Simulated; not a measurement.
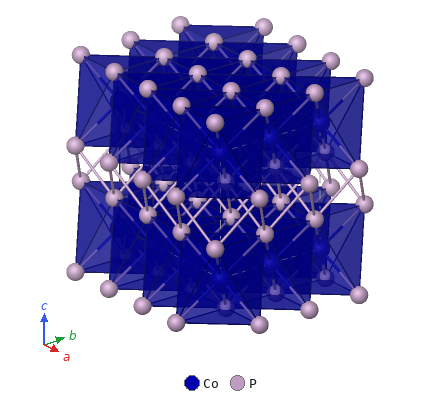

CoP₂ (P-3m1, No. 164): the geometry relaxed at fixed volume with the program, DFT PBEsol, scalar-relativistic, plane waves, PAW; the starting structure was generated, so it need not be a known form of this composition.

Space group P-3m1 (No. 164). a = 2.965 Å, b = 2.965 Å, c = 4.573 Å, α = 90.00°, β = 90.00°, γ = 120.00°
```tsv
atom	site	symmetry	x	y	z
Co	1a	-3m.	0.0000	0.0000	0.0000
P	2d	3m.	0.3333	0.6667	0.3173
```

**What will a map of the projected electrostatic potential along [001] show? Computed as the sum of neutral-atom potentials (tabulated electron scattering factors, B = 0.5 Å²) projected along the beam and smoothed by 0.25 Å; brighter is more positive.**

The columns repeat on a hexagonal net with a repeat of 2.96 Å (plane group p6mm). The brightest columns hold 1 Co per repeat; in falling brightness follow 1 P (about 65 %). Brightness is counted from the darkest point of the image. The shortest distance between visible columns is 1.71 Å in projection. Along the beam the structure repeats every 4.57 Å (by the cell; the image doesn't show it).

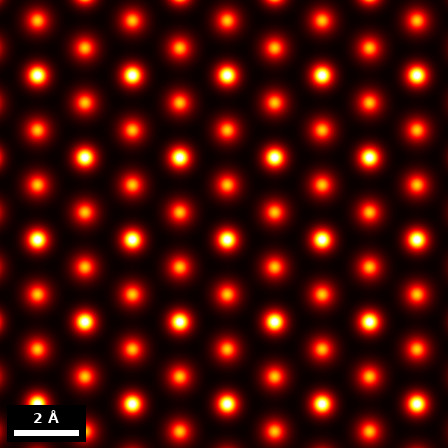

The simulated image.

The PBEsol fixed-volume relaxation behind this (3 atoms in its input) needed 8.1 s of wall time on 4 threads (processor not recorded). The program was a development build.
